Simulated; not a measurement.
System: Bi, space group P6/mmm (No. 191).

Starting cell:
```yaml
crystal:
  lattice:
    - [5.62705, 0.00000, 0.00000]
    - [-2.81353, 4.87317, 0.00000]
    - [0.00000, 0.00000, 3.32334]
  atoms:
    - { symbol: Bi, position: [0.00000, 0.00000, 0.00000] }
    - { symbol: Bi, position: [0.33333, 0.66667, 0.50000] }
    - { symbol: Bi, position: [0.66667, 0.33333, 0.50000] }
```

One of the inputs:
```
crystal:
  lattice:
    - [5.5510027932, 0.0, 0.0]
    - [-2.7755013966, 4.8073094354, 0.0]
    - [0.0, 0.0, 3.2784216799]
  atoms:
    - { symbol: Bi, position: [0.0, 1.0, 0.0] }
    - { symbol: Bi, position: [0.3333333333, 0.6666666667, 0.5] }
    - { symbol: Bi, position: [0.6666666667, 0.3333333333, 0.5] }
hamiltonian:
  xc: pbesol
  pseudopotentials:
    kind: paw
    paw:
      Bi: "pseudopotentials/Bi.paw"
basis:
  ecutwfc: 420
  fft_grid_basis: typed
kpoints:
  mp_grid: { grid: [7, 7, 11], shift: [0, 0, 0] }
magnetization:
  spin_polarized: false
scf:
  occupations: { method: fermi_dirac, width: 0.1 }
  lower_state_search: "off"
output:
  stress: true
```

Command:
```bash
dft run input.yaml --threads 2 --pin off --max-ram 5120MiB --backend cpu --events-out ev --progress --plain --runs-dir out
```

How it was computed, with an electronic-structure code: plane-wave DFT, scalar-relativistic PAW made under PBE with cores redone for the functional, no dispersion; the given relaxed cell is scaled uniformly, energy at zero smearing counts from the unscaled cell, pressure at the given Fermi-Dirac smearing is positive in compression. Level: PBEsol, no spin polarisation.

| setting | value |
| --- | --- |
| wave cutoff | 420 eV |
| smearing width | 0.1 eV |
| k mesh | 7×7×11 |

V(given) is 30.38 Å³/atom.

Describe the result: the energy change per atom against V/V(given). The V/V(given) takes the values 0.88, 0.92, 0.96, 1.00, 1.04, 1.08, 1.12.

A third-order Birch–Murnaghan fit gives V0 = 30.43 Å³/atom, B0 = 57.2 GPa and B′ = 4.6. The energy change per atom is 102 meV at V/V(given) 0.88 and 62 meV at 1.12; the lowest computed point is at V/V(given) 1.00 (0 meV), and no other minimum shows.

```json
{"V/V(given)": "0.88", "energy change per atom (meV)": "102"}
{"V/V(given)": "0.92", "energy change per atom (meV)": "42"}
{"V/V(given)": "0.96", "energy change per atom (meV)": "10"}
{"V/V(given)": "1.00", "energy change per atom (meV)": "0"}
{"V/V(given)": "1.04", "energy change per atom (meV)": "7"}
{"V/V(given)": "1.08", "energy change per atom (meV)": "29"}
{"V/V(given)": "1.12", "energy change per atom (meV)": "62"}
```

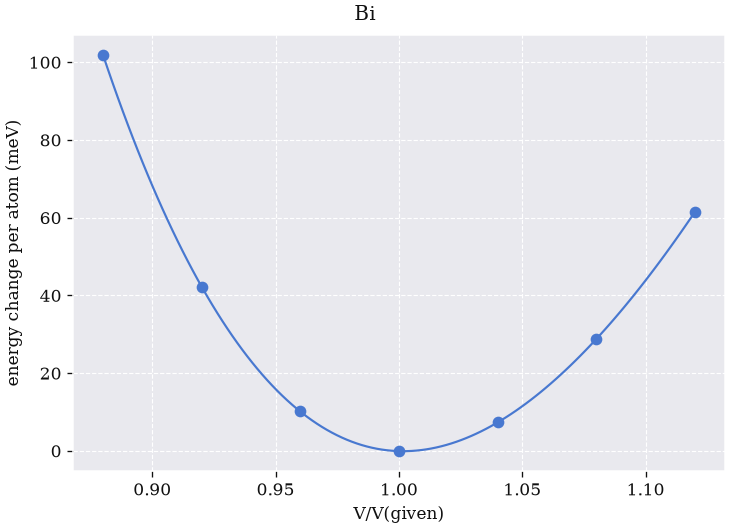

Cost: 7 timed runs behind this (PBEsol equation of state; inputs of 3 atoms) needed 1.3 to 2.1 s of wall time each (median 1.5 s), on 2 threads of AMD EPYC 9R45 (Zen 5). The hosts were shared with other jobs. The program was a development build.
